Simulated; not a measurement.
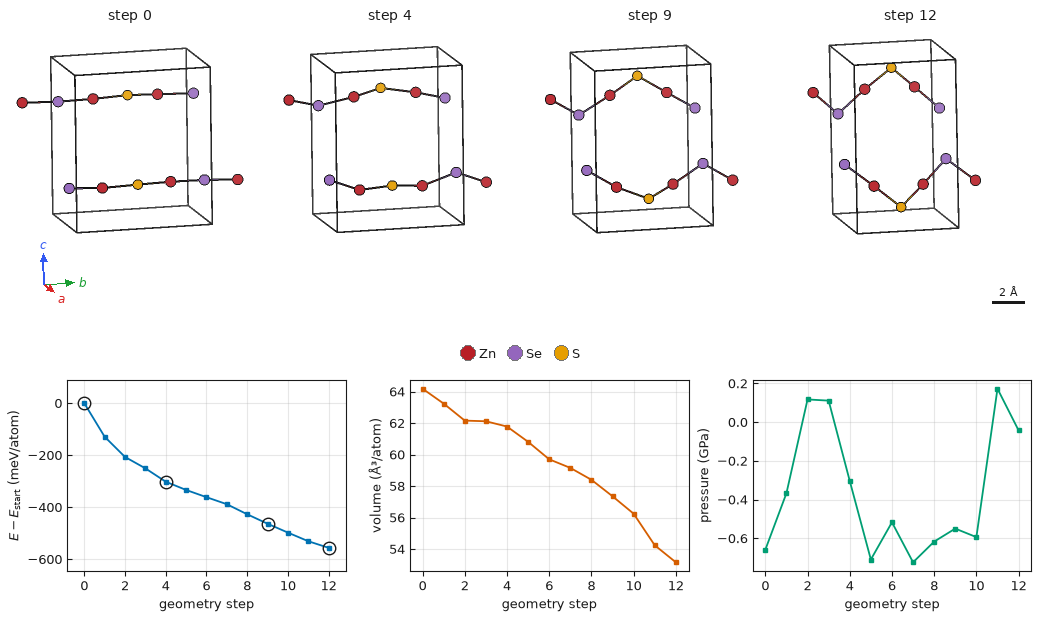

Frames of a relaxation of crystalline Zn2SeS (a generated structure, set up in P1) (coarse preliminary run), marked on the history of the run. Style: ball-and-stick. Shown: the cell of the calculation, slightly off an axis.

These are results of DFT PBE, scalar-relativistic, plane waves, PAW, not measurements.

Input file:
```yaml
crystal:
  lattice:
    - [3.0536626352, 5.004192086, 0.0464894012]
    - [-0.0504392374, -0.05081799, -8.8007723431]
    - [-8.7544231864, 4.7614733128, -0.0227009738]
  atoms:
    - { symbol: Zn, position: [0.2792515874, 0.2592037993, 0.7512382387] }
    - { symbol: Zn, position: [0.7287306693, 0.2403832413, 0.23946287] }
    - { symbol: Zn, position: [0.2642550312, 0.7386746853, 0.7532130894] }
    - { symbol: Zn, position: [0.7491958355, 0.7418538808, 0.2546751625] }
    - { symbol: Se, position: [0.2485425209, 0.0067926603, 0.7435350277] }
    - { symbol: Se, position: [0.7447156638, -0.0075693458, 0.2522262422] }
    - { symbol: S, position: [0.2410690513, 0.5210693558, 0.7568696495] }
    - { symbol: S, position: [0.7442396407, 0.499591723, 0.2487797199] }
basis:
  ecutwfc: 420
kpoints:
  mp_grid: { grid: [2, 2, 2] }
hamiltonian:
  xc: pbe
scf:
  occupations: { method: gaussian, width: 0.1 }
  lower_state_search: "off"
output:
  forces: true
  stress: true
  eigenvalues: true
relax:
  adjacent_minimum: "off"
  f_tol: 0.025
  max_steps: 60
  cell: { stress_tol: 0.25 }
```

Command:
```bash
dft run input.yaml --threads 1 --pin off --max-ram 2560MiB --backend cpu --events-out ev --progress --plain --runs-dir out
```

### Describe the path.

The run was cut off at its time limit before the relaxation converged, so the last structure is only a point on the way. The energy falls by 556 meV per atom in 12 geometry steps. Largest force component: 5.4 eV/Å at the start, 0.32 eV/Å at the end. Pressure: −0.66 GPa at the start and −0.04 GPa at the end. S8 moves most relative to the cell: 1.50 Å along [2 −1 −3]. Largest moves by element: S 1.50 Å, Se 1.45 Å, Zn 0.22 Å. The drawn cell changes as follows: a 5.863 → 6.033 Å (+2.9 %), b 8.801 → 6.610 Å (−24.9 %), c 9.966 → 10.686 Å (+7.2 %), α 89.7° → 90.5°, β 92.9° → 93.3°, γ 90.9° → 91.5°; the volume changes by −17.2 %. Near-neighbour distances that change, for instance: Zn3–S7 1.918 → 2.142 Å, Zn1–S7 2.320 → 2.147 Å, Zn2–S8 2.284 → 2.144 Å, Zn2–Se6 2.189 → 2.296 Å. Among the angles between lasting bonds that change: Zn2–S8–Zn4 178.4° → 96.5°, Zn2–Se6–Zn4 176.8° → 95.9°, Zn1–Se5–Zn3 172.1° → 95.0°. The space group stays P1 (No. 1). From step 0 to 4: Se6 moves most (0.50 Å), volume −3.7 %, energy −302 meV per atom. From step 4 to 9: S8 moves most (0.88 Å), volume −7.2 %, energy −162 meV per atom. From step 9 to 12: S8 moves most (0.50 Å), volume −7.3 %, energy −92.7 meV per atom.

| step | E − E(0), meV/atom | largest force component, eV/Å | pressure, GPa | volume, Å³/atom |
| --- | --- | --- | --- | --- |
| 0 | 0.00 | 5.3576 | -0.66 | 64.185 |
| 1 | -128.98 | 1.5672 | -0.37 | 63.239 |
| 2 | -206.74 | 0.7432 | 0.12 | 62.159 |
| 3 | -250.54 | 1.1799 | 0.11 | 62.118 |
| 4 | -301.95 | 1.0525 | -0.30 | 61.783 |
| 5 | -333.66 | 0.6176 | -0.71 | 60.812 |
| 6 | -361.40 | 0.7705 | -0.52 | 59.701 |
| 7 | -388.45 | 0.8328 | -0.72 | 59.156 |
| 8 | -427.13 | 0.4859 | -0.62 | 58.401 |
| 9 | -463.48 | 0.2802 | -0.55 | 57.354 |
| 10 | -497.61 | 0.2800 | -0.59 | 56.247 |
| 11 | -530.78 | 0.7271 | 0.17 | 54.241 |
| 12 | -556.16 | 0.3206 | -0.04 | 53.160 |

Limits of the set-up: without a dispersion correction the spacing of layers or molecules that only dispersion holds together is unreliable.

Run time: the PBE cell relaxation behind this (8 atoms in its input) was stopped at its time limit after 2.7 min of wall time on one thread of Intel Xeon Platinum 8488C (Sapphire Rapids), with a peak memory of 0.75 GiB. The host was shared, so the time is rough. The program was a development build.
